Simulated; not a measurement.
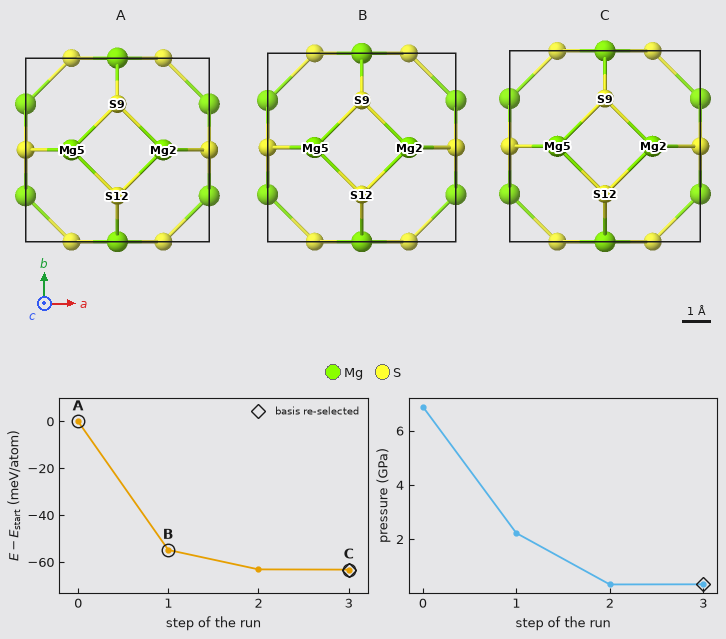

Frames of a relaxation of solid MgS (a generated structure, set up in Pm-3n) (coarse preliminary run), marked on the history of the run. The picture is a ball-and-stick view of the cell of the calculation, seen along the c axis.

Computed with an electronic-structure code, DFT PBE, scalar-relativistic, plane waves, PAW.

Input
```yaml
crystal:
  lattice:
    - [6.70648356, 0.0, 0.0]
    - [0.0, 6.70648356, 0.0]
    - [0.0, 0.0, 6.70648356]
  atoms:
    - { symbol: Mg, position: [0.5, 0.0, 0.75] }
    - { symbol: Mg, position: [0.75, 0.5, 0.0] }
    - { symbol: Mg, position: [0.0, 0.75, 0.5] }
    - { symbol: Mg, position: [0.5, 0.0, 0.25] }
    - { symbol: Mg, position: [0.25, 0.5, 0.0] }
    - { symbol: Mg, position: [0.0, 0.25, 0.5] }
    - { symbol: S, position: [0.0, 0.5, 0.75] }
    - { symbol: S, position: [0.75, 0.0, 0.5] }
    - { symbol: S, position: [0.5, 0.75, 0.0] }
    - { symbol: S, position: [0.0, 0.5, 0.25] }
    - { symbol: S, position: [0.25, 0.0, 0.5] }
    - { symbol: S, position: [0.5, 0.25, 0.0] }
basis:
  ecutwfc: 420
kpoints:
  mp_grid: { grid: [4, 4, 4] }
hamiltonian:
  xc: pbe
scf:
  occupations: { method: gaussian, width: 0.1 }
  lower_state_search: "off"
output:
  forces: true
  stress: true
  eigenvalues: true
relax:
  adjacent_minimum: "off"
  f_tol: 0.04
  max_steps: 70
  cell: { stress_tol: 0.4 }
```

Command:
```bash
dft run input.yaml --threads 1 --pin off --max-ram 2560MiB --backend cpu --events-out ev --progress --plain --runs-dir out
```

What happens along the run?

Answer. The energy falls by 63.2 meV per atom in 2 accepted moves (3 points after the start). All forces vanish by symmetry, so only the cell relaxes. Pressure: 6.89 GPa at the start and 0.34 GPa at the end. The SCF was repeated once at an unchanged geometry on a basis and grid sized afresh for the cell, which shifted the energy by 0.1 meV per atom at most. No atom moves by more than 0.005 Å relative to the cell. Cell: a = b = c 6.706 → 6.968 Å (+3.9 %). Volume +12.1 %. Among the contacts that change: Mg1–S11 2.371 → 2.463 Å. The space group stays Pm-3n (No. 223). The run took 54 s on 1 thread of Arm Neoverse V1, on a shared host, peak memory 0.52 GiB. Energy changes below include the shifts from bases selected anew. From step 0 to 1: volume +7.9 %, energy −54.8 meV per atom. From step 1 to 3: volume +3.9 %, energy −8.4 meV per atom.

| step | E − E(0), meV/atom | pressure, GPa | volume, Å³/atom | note |
| --- | --- | --- | --- | --- |
| 0 | 0.00 | 6.89 | 25.136 |  |
| 1 | -54.79 | 2.23 | 27.124 |  |
| 2 | -63.08 | 0.33 | 28.189 |  |
| 3 | -63.18 | 0.34 | 28.189 | same geometry, new basis |
